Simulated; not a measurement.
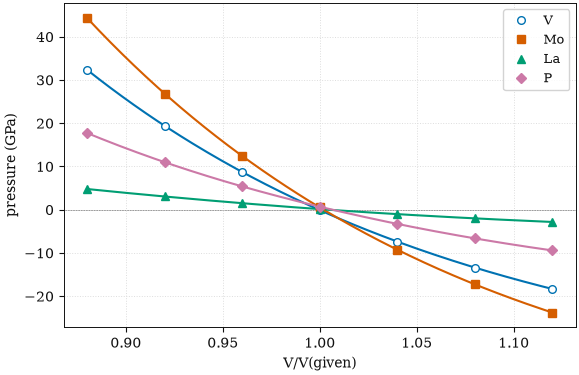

**Figure.** Pressure against V/V(given), with one curve for each element, for La, Mo, P and V (all in space group Fm-3m (No. 225)).

Settings that differ: V: k mesh 16×16×16; Mo: k mesh 15×15×15; La: k mesh 12×12×12; P: k mesh 16×16×16; V(given) differs: V 12.98 Å³/atom, Mo 15.24 Å³/atom, La 31.98 Å³/atom, P 13.86 Å³/atom.

The fitted equilibrium volumes, smallest first, are V 12.96, P 13.96, Mo 15.26, La 32.12 Å³/atom. The fitted bulk moduli, smallest first, are La 32, P 106, V 202, Mo 267 GPa. For V, the pressure falls from 32.36 GPa at V/V(given) 0.88 to −18.33 GPa at 1.12, and changes sign near 1.00. For Mo, the pressure falls from 44.35 GPa at V/V(given) 0.88 to −23.79 GPa at 1.12, and changes sign near 1.00. For La, the pressure falls from 4.79 GPa at V/V(given) 0.88 to −2.83 GPa at 1.12, and changes sign near 1.00.

Computed with an electronic-structure code: plane-wave DFT, scalar-relativistic PAW made under PBE with cores redone for the functional, no dispersion; the given relaxed cell is scaled uniformly, energy at zero smearing counts from the unscaled cell, pressure at the given Fermi-Dirac smearing is positive in compression. Level: LDA, no spin polarisation.

wave cutoff 420 eV; smearing width 0.1 eV.

Run times: 28 timed runs behind this needed 0.59 to 1.1 s of wall time each (median 0.79 s), on 2 threads of Arm Neoverse V1 (where recorded). Some hosts were shared with other jobs. The program was a development build.
